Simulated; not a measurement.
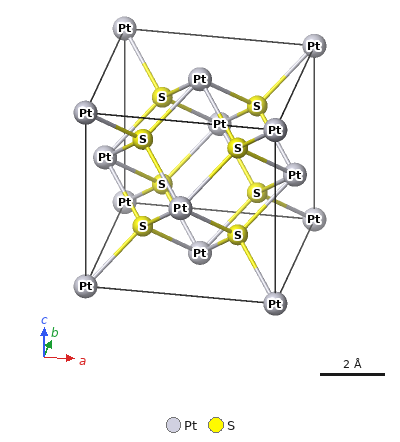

Figure 1. The starting structure (ball-and-stick view of the cell 4 times as large as that of the calculation, set on its symmetry axes, seen at an oblique angle). An atom can appear more than once, as a periodic image. Near neighbours in the periodic cell (some may lie outside the picture): Pt has 8 S at 2.64 Å; S has 4 Pt at 2.64 Å.

## PtS2: geometry relaxation (part 1 of 2)

PtS2 (3 atoms in the cell), computed with DFT, PBE, plane waves, PAW, no spin polarisation.

The structure was built on a prototype by a generator.

Output
```
Engine: dft, x86_64-unknown-linux-gnu
Pseudopotentials: kind: paw
Pseudopotential: Pt, paw, valence charge 18, recommended cutoff 420 eV (normal), Pt.paw
Pseudopotential: S, paw, valence charge 6, recommended cutoff 420 eV (normal), S.paw
Functional definition: PBE
  parameter kappa = 0.804
  parameter beta = 0.06672455060314922
  exchange = pbe_x(kappa = kappa, mu = beta*pi^2/3)
  correlation = pbe_c(beta = beta)
Crystal: 3 atoms, lattice volume = 56.588 Å³
Basis set: ecut = 420 eV, 1067 PW (Γ), exchange–correlation on 60×60×60 points (8 copies of the dense FFT grid, shifted against one another)
Bands: 19, of which v1, the nominal top of the filled ones, is band 15 counted from 1 (14 counted from 0)
Symmetry: 48 space group operations
Space group: Fm-3m (ITA 225), of the structure as read, at distance tolerance 3.8e-5 Å
k-points: 16 of 216
Non-local potential: Pt, projectors of the file, l = 0: 3, l = 1: 2, l = 2: 2, l = 3: 1
Non-local potential: S, projectors of the file, l = 0: 2, l = 1: 2, l = 2: 2
PAW form: soft (Blöchl's): semilocal exchange-correlation on the pseudo side does not see the compensation charge
PAW one-centre angular grid: Pt, 590 points (default); XC on 64 Gauss nodes
PAW one-centre angular grid: S, 110 points (default); XC on 64 Gauss nodes
Initial density: superposition of atomic densities (neutral atoms: chi_scale 0, normalization atom), corrected by the library's trained network
Initial wavefunctions: pseudopotential atomic-orbital guess
Functional: x = pbe(κ = 0.804, μ = 0.2195149727645171), c = pbe(β = 0.06672455060314922)
SCF iter   1: F=—  HF=-14326.315527 eV  |F-HF|=—  |Δ(HF+E_count)|=         —  Δρ=8.52e-3  dr2=3.41e-2  ethr=1.77e-3  ⟨swp⟩=5.9  Hψ=1504  notcnv=0
preconditioner: auto → LDOS  [insulator: Δε(μ)=0.221 eV  Ē_g=8.343 eV  σ=0.020 eV  W_gap=0.61  n_scr=14 (ndim 8)  ℏωp=23.2 eV  f_vac=0.041  D(μ)=1.50/eV (n_scr^D=14)  ε∞_Penn≈8.7  β→1.0]
SCF iter   2: F=—  HF=-14326.312640 eV  |F-HF|=—  |Δ(HF+E_count)|=   2.89e-3  Δρ=4.10e-3  dr2=1.19e-2  ethr=1.14e-4  ⟨swp⟩=2.1  Hψ=647  notcnv=0
SCF iter   3: F=—  HF=-14326.310354 eV  |F-HF|=—  |Δ(HF+E_count)|=   2.29e-3  Δρ=5.39e-4  dr2=1.65e-4  ethr=3.95e-5  ⟨swp⟩=2.8  Hψ=578  notcnv=0
SCF iter   4: F=—  HF=-14326.310340 eV  |F-HF|=—  |Δ(HF+E_count)|=   1.41e-5  Δρ=3.62e-5  dr2=5.26e-7  ethr=5.50e-7  ⟨swp⟩=2.6  Hψ=490  notcnv=0
SCF iter   5: F=—  HF=-14326.310352 eV  |F-HF|=—  |Δ(HF+E_count)|=   1.28e-5  Δρ=5.12e-6  dr2=1.41e-8  ethr=1.75e-9  ⟨swp⟩=2.0  Hψ=472  notcnv=0
SCF iter   6: F=-14326.310353 eV  HF=-14326.310353 eV  |F-HF|=1.91e-10  |Δ(HF+E_count)|=   1.18e-8  Δρ=5.59e-7  dr2=1.20e-10  ethr=4.70e-11  ⟨swp⟩=5.4  Hψ=1808  notcnv=0
SCF 1 converged in 6 iterations: F = -14326.310353 eV  dr2 = 1.20e-10
  greatest PAW one-centre occupation: 1.000 electrons in one spin orbital (limit 2), on the Pt atom at site 0 (counted from 0), in its partial waves of l = 0
relax step   1: F+E_penalty+E_count = -14326.31035250 eV  Δ(F+E_penalty+E_count) = +0.000e0 eV  max|allowed force component| = 4.318e-17 eV/Å  Δτ_max = 0.0000 Å  P = -6.650 GPa  Ω = 56.588 Å³  (6 SCF iters, dr2 threshold 1.00e-7 eV, accepted)
Crystal: 3 atoms, lattice volume = 51.492 Å³
Basis set: ecut = 420 eV, 965 PW (Γ), exchange–correlation on 60×60×60 points (8 copies of the dense FFT grid, shifted against one another)
Initial density: handed on by an earlier stage of this run
Initial wavefunctions: those handed on with the density
iter 1 solved again at ethr=2.55e-4 eV; its pass at ethr=3.10e-3 eV (dr2=7.66e-2 eV) is discarded
SCF iter   1: F=—  HF=-14326.374740 eV  |F-HF|=—  |Δ(HF+E_count)|=         —  Δρ=9.64e-3  dr2=7.82e-2  ethr=2.55e-4  ⟨swp⟩=1.0  Hψ=1755  notcnv=0
preconditioner: auto → LDOS  [metal: Δε(μ)=0.050 eV  Ē_g=8.920 eV  σ=0.020 eV  W_gap=0.47  n_scr=14 (ndim 8)  ℏωp=24.3 eV  f_vac=0.025  D(μ)=1.32/eV (n_scr^D=14)  β→1.0]
SCF iter   2: F=—  HF=-14326.364442 eV  |F-HF|=—  |Δ(HF+E_count)|=   1.03e-2  Δρ=5.23e-3  dr2=2.25e-2  ethr=2.55e-4  ⟨swp⟩=2.0  Hψ=495  notcnv=0
SCF iter   3: F=—  HF=-14326.360649 eV  |F-HF|=—  |Δ(HF+E_count)|=   3.79e-3  Δρ=4.88e-4  dr2=8.84e-5  ethr=7.49e-5  ⟨swp⟩=2.4  Hψ=533  notcnv=0
SCF iter   4: F=—  HF=-14326.360645 eV  |F-HF|=—  |Δ(HF+E_count)|=   3.70e-6  Δρ=9.87e-5  dr2=4.28e-6  ethr=2.95e-7  ⟨swp⟩=2.0  Hψ=526  notcnv=0
SCF iter   5: F=-14326.360648 eV  HF=-14326.360647 eV  |F-HF|=1.14e-7  |Δ(HF+E_count)|=   2.11e-6  Δρ=1.63e-5  dr2=8.03e-8  ethr=1.00e-9  ⟨swp⟩=9.1  Hψ=2019  notcnv=0
SCF 2 converged in 5 iterations: F = -14326.360648 eV  dr2 = 8.03e-8
relax step   2: F+E_penalty+E_count = -14326.36064752 eV  Δ(F+E_penalty+E_count) = -5.030e-2 eV  max|allowed force component| = 2.529e-16 eV/Å  Δτ_max = 0.0000 Å  P = +4.573 GPa  Ω = 51.492 Å³  energy of the carried Pulay correction = +7.904e-4 eV  (5 SCF iters, dr2 threshold 3.00e-7 eV, accepted)
Crystal: 3 atoms, lattice volume = 53.453 Å³
Basis set: ecut = 420 eV, 1037 PW (Γ), exchange–correlation on 60×60×60 points (8 copies of the dense FFT grid, shifted against one another)
iter 1 solved again at ethr=4.78e-5 eV; its pass at ethr=3.10e-3 eV (dr2=1.43e-2 eV) is discarded
SCF iter   1: F=—  HF=-14326.386880 eV  |F-HF|=—  |Δ(HF+E_count)|=         —  Δρ=4.02e-3  dr2=1.48e-2  ethr=4.78e-5  ⟨swp⟩=1.6  Hψ=1713  notcnv=0
preconditioner: auto → LDOS  [insulator: Δε(μ)=0.229 eV  Ē_g=8.704 eV  σ=0.020 eV  W_gap=0.85  n_scr=14 (ndim 8)  ℏωp=23.8 eV  f_vac=0.033  D(μ)=1.60/eV (n_scr^D=14)  ε∞_Penn≈8.5  β→1.0]
SCF iter   2: F=—  HF=-14326.384247 eV  |F-HF|=—  |Δ(HF+E_count)|=   2.63e-3  Δρ=1.11e-3  dr2=8.88e-4  ethr=4.78e-5  ⟨swp⟩=2.2  Hψ=489  notcnv=0
SCF iter   3: F=—  HF=-14326.384205 eV  |F-HF|=—  |Δ(HF+E_count)|=   4.16e-5  Δρ=2.37e-4  dr2=2.97e-5  ethr=2.96e-6  ⟨swp⟩=2.1  Hψ=474  notcnv=0
SCF iter   4: F=—  HF=-14326.384197 eV  |F-HF|=—  |Δ(HF+E_count)|=   8.06e-6  Δρ=2.92e-5  dr2=3.50e-7  ethr=9.91e-8  ⟨swp⟩=2.6  Hψ=512  notcnv=0
SCF iter   5: F=-14326.384198 eV  HF=-14326.384198 eV  |F-HF|=1.31e-8  |Δ(HF+E_count)|=   3.24e-7  Δρ=4.16e-6  dr2=3.72e-9  ethr=1.00e-9  ⟨swp⟩=8.1  Hψ=1908  notcnv=0
SCF 3 converged in 5 iterations: F = -14326.384198 eV  dr2 = 3.72e-9
relax step   3: F+E_penalty+E_count = -14326.38419776 eV  Δ(F+E_penalty+E_count) = -2.355e-2 eV  max|allowed force component| = 1.480e-16 eV/Å  Δτ_max = 0.0000 Å  P = -0.496 GPa  Ω = 53.453 Å³  energy of the carried Pulay correction = +4.775e-4 eV  (5 SCF iters, dr2 threshold 3.00e-7 eV, accepted)
Crystal: 3 atoms, lattice volume = 53.255 Å³
iter 1 solved again at ethr=3.91e-7 eV; its pass at ethr=3.10e-3 eV (dr2=1.17e-4 eV) is discarded
SCF iter   1: F=—  HF=-14326.384586 eV  |F-HF|=—  |Δ(HF+E_count)|=         —  Δρ=3.90e-4  dr2=1.37e-4  ethr=3.91e-7  ⟨swp⟩=2.0  Hψ=1658  notcnv=0
preconditioner: auto → LDOS  [insulator: Δε(μ)=0.253 eV  Ē_g=8.720 eV  σ=0.020 eV  W_gap=0.86  n_scr=14 (ndim 8)  ℏωp=23.9 eV  f_vac=0.029  D(μ)=1.60/eV (n_scr^D=14)  ε∞_Penn≈8.5  β→1.0]
SCF iter   2: F=—  HF=-14326.384557 eV  |F-HF|=—  |Δ(HF+E_count)|=   2.85e-5  Δρ=1.24e-4  dr2=1.14e-5  ethr=3.91e-7  ⟨swp⟩=2.1  Hψ=429  notcnv=0
SCF iter   3: F=—  HF=-14326.384556 eV  |F-HF|=—  |Δ(HF+E_count)|=   1.08e-6  Δρ=2.44e-5  dr2=3.01e-7  ethr=3.79e-8  ⟨swp⟩=2.2  Hψ=446  notcnv=0
SCF iter   4: F=-14326.384556 eV  HF=-14326.384556 eV  |F-HF|=3.31e-9  |Δ(HF+E_count)|=   3.59e-8  Δρ=2.97e-6  dr2=3.34e-9  ethr=1.00e-9  ⟨swp⟩=8.2  Hψ=1844  notcnv=0
SCF 4 converged in 4 iterations: F = -14326.384556 eV  dr2 = 3.34e-9
relax step   4: F+E_penalty+E_count = -14326.38455626 eV  Δ(F+E_penalty+E_count) = -3.585e-4 eV  max|allowed force component| = 1.072e-16 eV/Å  Δτ_max = 0.0000 Å  P = -0.031 GPa  Ω = 53.255 Å³  energy of the carried Pulay correction = +5.086e-4 eV  (4 SCF iters, dr2 threshold 3.00e-7 eV, accepted)
Initial wavefunctions: pseudopotential atomic-orbital guess (no wavefunctions were taken with the density)
iter 1 solved again at ethr=3.64e-8 eV; its pass at ethr=3.10e-3 eV (dr2=1.09e-5 eV) is discarded
SCF iter   1: F=—  HF=-14326.383974 eV  |F-HF|=—  |Δ(HF+E_count)|=         —  Δρ=1.10e-4  dr2=1.07e-6  ethr=3.64e-8  ⟨swp⟩=4.1  Hψ=2462  notcnv=0
preconditioner: auto → LDOS  [insulator: Δε(μ)=0.252 eV  Ē_g=8.721 eV  σ=0.020 eV  W_gap=0.86  n_scr=14 (ndim 8)  ℏωp=23.9 eV  f_vac=0.029  D(μ)=1.60/eV (n_scr^D=14)  ε∞_Penn≈8.5  β→1.0]
SCF iter   2: F=—  HF=-14326.383966 eV  |F-HF|=—  |Δ(HF+E_count)|=   7.25e-6  Δρ=2.23e-5  dr2=1.65e-7  ethr=3.56e-9  ⟨swp⟩=2.0  Hψ=534  notcnv=0
SCF iter   3: F=—  HF=-14326.383966 eV  |F-HF|=—  |Δ(HF+E_count)|=   4.97e-8  Δρ=4.79e-6  dr2=1.19e-8  ethr=5.49e-10  ⟨swp⟩=2.0  Hψ=536  notcnv=0
SCF iter   4: F=—  HF=-14326.383966 eV  |F-HF|=—  |Δ(HF+E_count)|=   2.16e-9  Δρ=5.13e-7  dr2=6.05e-11  ethr=3.98e-11  ⟨swp⟩=3.0  Hψ=570  notcnv=0
SCF iter   5: F=-14326.383966 eV  HF=-14326.383966 eV  |F-HF|=3.64e-12  |Δ(HF+E_count)|=  7.82e-11  Δρ=4.83e-8  dr2=4.70e-13  ethr=1.00e-12  ⟨swp⟩=5.9  Hψ=1326  notcnv=0
SCF 5 converged in 5 iterations: F = -14326.383966 eV  dr2 = 4.70e-13
relax step   5: F+E_penalty+E_count = -14326.38396636 eV  Δ(F+E_penalty+E_count) = +5.899e-4 eV  max|allowed force component| = 1.049e-16 eV/Å  Δτ_max = 0.0000 Å  P = -0.025 GPa  Ω = 53.255 Å³  stress off target by 2.48e-2 GPa  SCF on the basis re-selected at this cell (its energy is not comparable with the rows above)  (5 SCF iters)
```

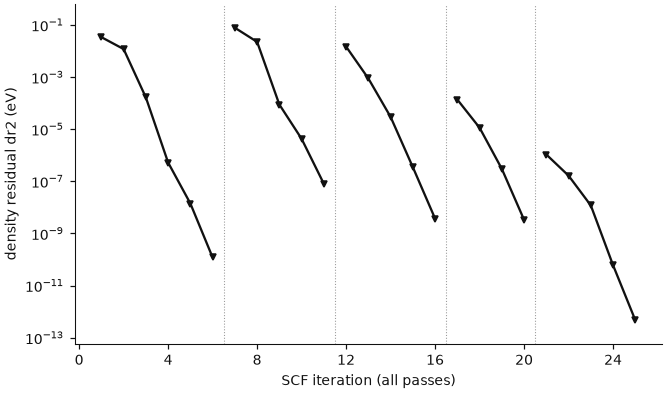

Figure 2. Convergence of the self-consistent field: density residual dr2 against the SCF iteration. The dotted lines part the SCF passes of the relaxation: geometry steps, rejected trials and re-solves on a re-selected basis. The 5 passes take 4 to 6 iterations each, 25 in all.

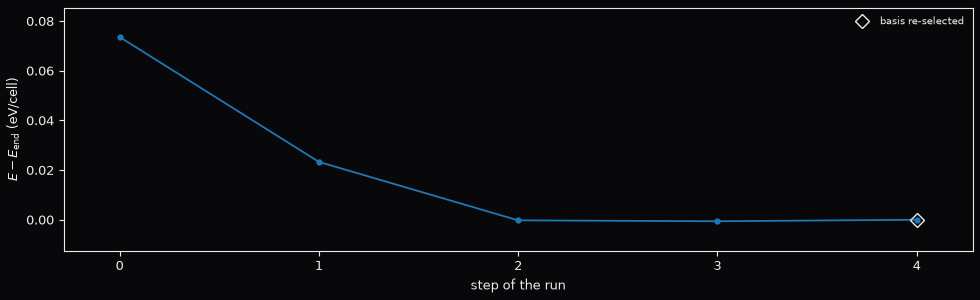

Figure 3. Progress of the relaxation, step by step (the first geometry is step 0 here and step 1 in the log).

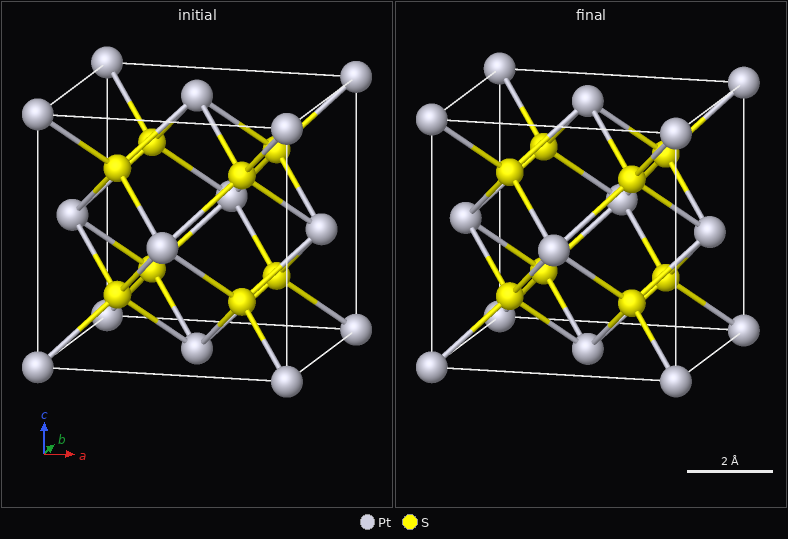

Figure 4. Before (left) and after (right) the relaxation, at one scale (ball-and-stick view of the cell 4 times as large as that of the calculation, set on its symmetry axes, seen slightly off an axis). Over 3 geometry steps the energy falls by 74.2 meV per cell of the calculation. All forces vanish by symmetry, so only the cell relaxes. Pressure: −6.65 GPa at the start and −0.02 GPa at the end. The atoms keep their places relative to the cell (all moves are under 0.005 Å). The drawn cell changes as follows: a = b = c 6.094 → 5.972 Å (−2.0 %); the volume changes by −5.9 %. Distances before and after: Pt1–S2 2.639 → 2.586 Å. The space group stays Fm-3m (No. 225). A last SCF at the same geometry on a re-selected plane-wave basis shifts the energy by +0.6 meV per cell of the calculation. (Atoms are counted from 1 in the order of the input.)

```
basis re-selected at this cell: Δ(F+E_penalty+E_count) = +5.899e-4 eV, ΔP = +0.006 GPa vs the last step (what re-selecting the basis moved, of the pressure what is left beyond the Pulay correction that the steps carried, after the strain that the cell walked since its last selection, with what the two solves' SCF thresholds leave and, on support functions, any second-order correction that the steps lacked; it is no measure of the basis error at this ecutwfc). This SCF's stress stands 2.48e-2 GPa from its target on what of the cell is left free (relax.cell.stress_tol is 5.00e-2 GPa) and its largest allowed force component is 1.05e-16 eV/Å (relax.f_tol is 5.00e-3 eV/Å): within both
SCF converged after 5 iterations
Free energy (F): -14326.383966 eV
Harris-Foulkes:  -14326.383966 eV  (|F-HF|=3.64e-12)
Internal energy: -14326.381729 eV  (E = F + TS)
E sigma→0 (E₀):  -14326.382848 eV
Entropy (-TS):   -0.002237 eV (-0.746 meV/atom)
Fermi energy:    12.310327 eV
--- Per-component energies (eV) ---
  E_band       = -287.472355
  E_kinetic    = 845.090246
  E_local      = -2624.025346  (includes V_loc(G=0)·N_el)
  E_nonlocal   = 258.710472
  E_hartree    = 1002.486858
  E_xc         = -453.763095
  E_vxc        = -474.831419  (∫ρ·V_xc dr)
  E_paw        = -10653.859057  (= ΣΔE_a)
  E_vpaw       = -297.390209  (= ΣTr[D̂ρ^β])
  E_aug_tail   = 0.000199  (compensation charges beyond the density's cutoff)
  E_ewald      = -2701.022007
  E_smearing   = -0.002237  (= −TS)
  E_closure    = 0.000000  (closes the sum)
  Σ components = -14326.383966   (vs F -14326.383966, Δ=0.00e0)
--- Forces (eV/Å), atoms counted from 1 ---
  atom   1  Pt     0.00000000    -0.00000000     0.00000000
  atom   2  S     -0.00000000     0.00000000     0.00000000
  atom   3  S      0.00000000    -0.00000000     0.00000000
  max |Σ_I F_I| component: 6.01e-17 eV/Å
--- Stress (GPa, compression-positive) ---
       -0.024766       0.000000       0.000000
        0.000000      -0.024766      -0.000000
        0.000000      -0.000000      -0.024766
  P = ⅓ Tr σ = -0.0248 GPa (-0.248 kbar)
--- Band table (eV; the first three rows and the last of 16) ---
```

The PBE relaxation behind this (3 atoms in its input) took 5.5 s of wall time on 2 threads of AMD EPYC 7R43 (Zen 3), with a peak memory of 0.38 GiB. Command: `dft run input.yaml --threads 2 --pin off --max-ram 2211MiB --backend cpu --events-out ev --progress --plain --runs-dir out`. The host was shared with other jobs. The program was a development build.
